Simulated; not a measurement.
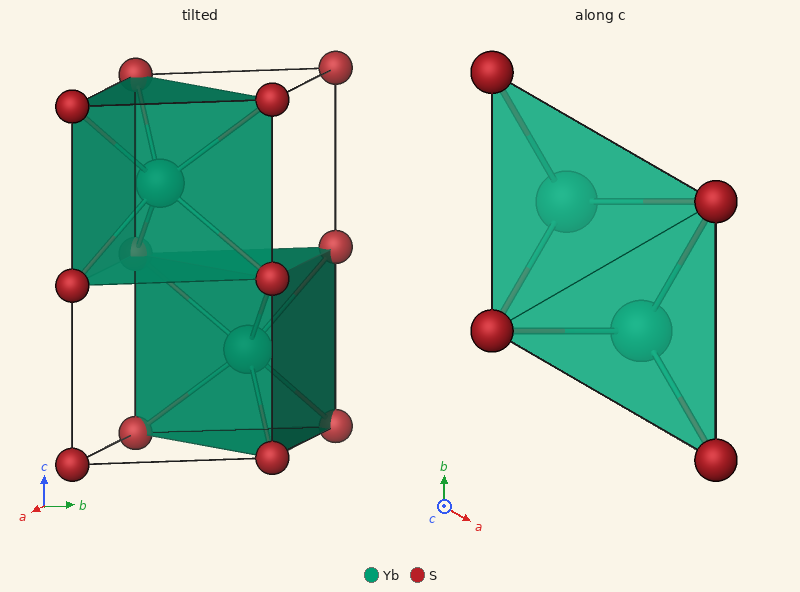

A polyhedral rendering, viewed slightly off an axis and along the c axis. Thin lines show the conventional unit cell, with boundary atoms drawn in all their periodic places.

YbS, space group P6_3/mmc (No. 194), a = 3.78 Å, b = 3.78 Å, c = 6.72 Å, α = 90.00°, β = 90.00°, γ = 120.00°.

Computational set-up: DFT PBEsol, scalar-relativistic, plane waves, PAW, an energy cutoff of 420 eV, k-grid 10×10×6, Gaussian smearing of 0.05 eV, no spin polarisation (a spin-restricted run, not always the ground state).

Predict the gap.

No gap: in this calculation bands cross the Fermi level.

Give the pressure and its sign.

The computed pressure is 0.0 GPa, close to zero.

The structure comes from a structure type filled with these elements by a generator (whether the compound takes this form wasn't checked). Earlier steps of the study may have refined or changed the cell and positions. An electronic-structure calculation with the program was run on it.

Timing: the PBEsol single point behind this (4 atoms in its input) took 20 s on 4 threads (processor not recorded). The program was a development build.
